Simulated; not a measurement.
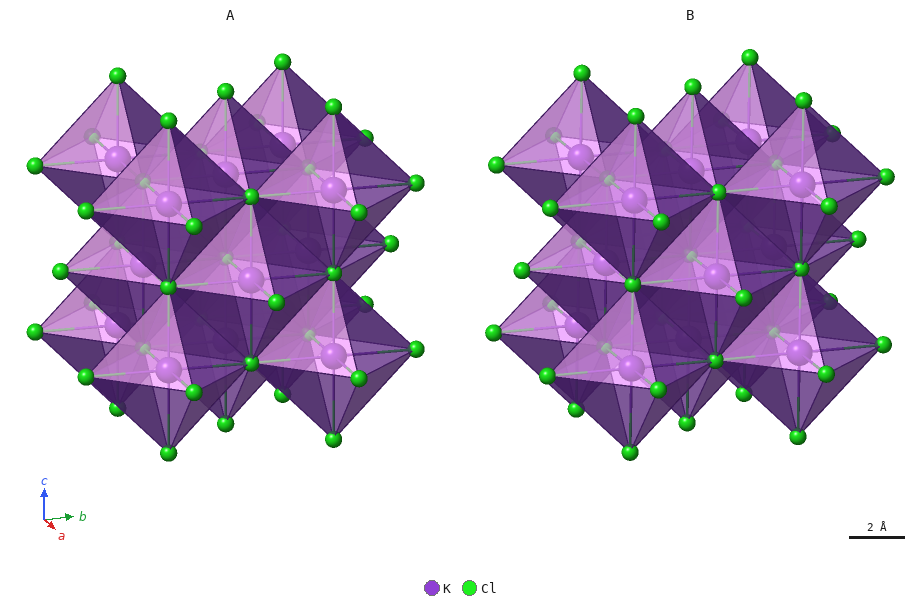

Two geometries of solid KCl (built on the rocksalt type) at its r2SCAN-relaxed geometry: one is the relaxed structure, the other was perturbed away from it. The picture is a polyhedral view of the conventional cell (4 times the calculation's cell), seen slightly off an axis. Lengths and directions refer to the drawn axes.

All numbers below come from an electronic-structure code, DFT, r2SCAN, plane waves, PAW. Settings: plane-wave cutoff 500 eV; k-point mesh 8 × 8 × 8; occupations fixed; no spin polarisation.

> Which is the distorted one, and what does the distortion cost?

Structure B is the perturbed one. The cell is strained by +4.0 % along [1 1 1] and none across it (volume +4.0 %). The atoms were relaxed with r2SCAN under that strain, and this is a single point on that geometry. It costs 4.0 meV per atom. Pressure: 0.0 GPa before, −0.7 GPa after. The principal stresses (compression positive) are −1.1 GPa along [1 1 1] and −0.5 GPa across it. All forces vanish by symmetry. Among the bonded contacts that change: Cl–K 3.145 → 3.187 Å. The space group (tolerance 0.01 Å) goes from Fm-3m (No. 225) to R-3m (No. 166).

Timing: of two timed runs behind this (r2SCAN single point; inputs of 2 atoms), the shorter took 1.4 s of wall time and the longer 2.5 s, on 2 threads of Intel Xeon 6975P-C (Granite Rapids). The hosts were shared, so the times are rough. The program was a development build.
